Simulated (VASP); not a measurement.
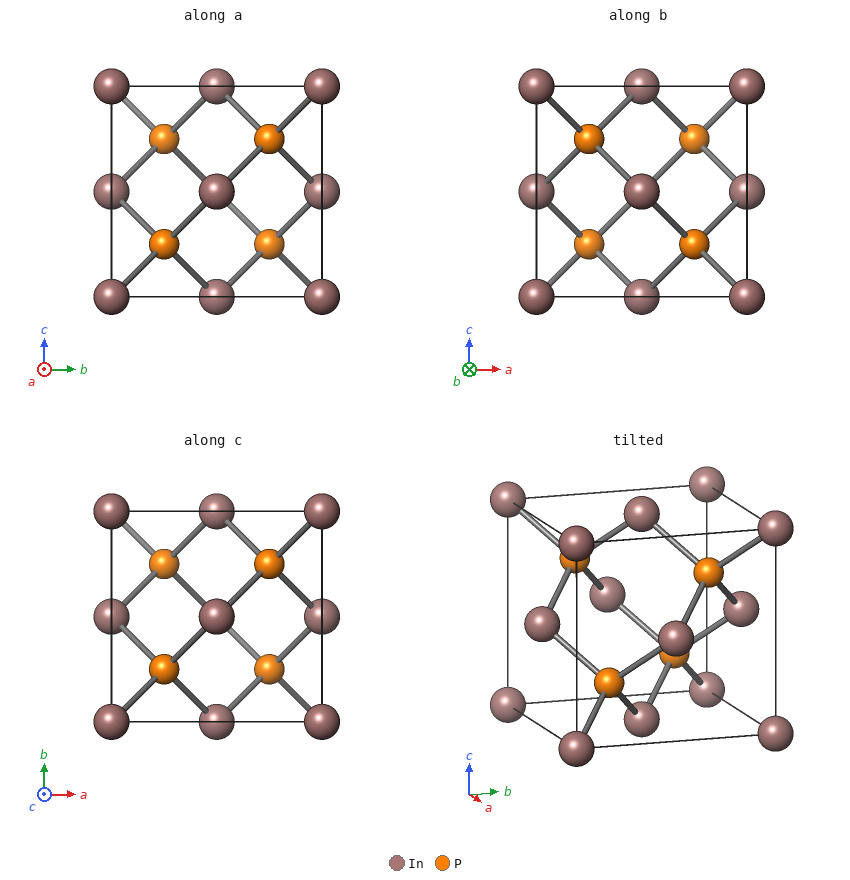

Drawn in the ball-and-stick manner and seen along the a axis, along the b axis, along the c axis and slightly off an axis. The edges of the conventional unit cell are marked.

Lattice parameters: a = 5.8485 Å, b = 5.8485 Å, c = 5.8485 Å, α = 90.000°, β = 90.000°, γ = 90.000°.

Question: Convert the drawing into a CIF with its space group and independent sites.

Answer:
```cif
data_structure
_symmetry_space_group_name_H-M 'F -4 3 m'
_symmetry_Int_Tables_number 216
_cell_length_a 5.8485
_cell_length_b 5.8485
_cell_length_c 5.8485
_cell_angle_alpha 90.000
_cell_angle_beta 90.000
_cell_angle_gamma 90.000
_cell_volume 200.05
loop_
_atom_site_label
_atom_site_type_symbol
_atom_site_symmetry_multiplicity
_atom_site_Wyckoff_symbol
_atom_site_fract_x
_atom_site_fract_y
_atom_site_fract_z
_atom_site_occupancy
In1 In 4 a 0.0000 0.0000 0.0000 1
P1 P 4 d 0.2500 0.2500 0.7500 1
```

The cell started as a structure type filled with these elements by a generator (whether the compound takes this form wasn't checked). The cell was then strained or its atoms displaced on purpose. A calculation with VASP used it as input.

Time and hardware: the PBE single point behind this (2 atoms in its input) needed 30 s on one MPI rank of Intel Xeon Platinum 8488C. Launch command: `mpirun -np 1 vasp_std`. The host was shared with other jobs.
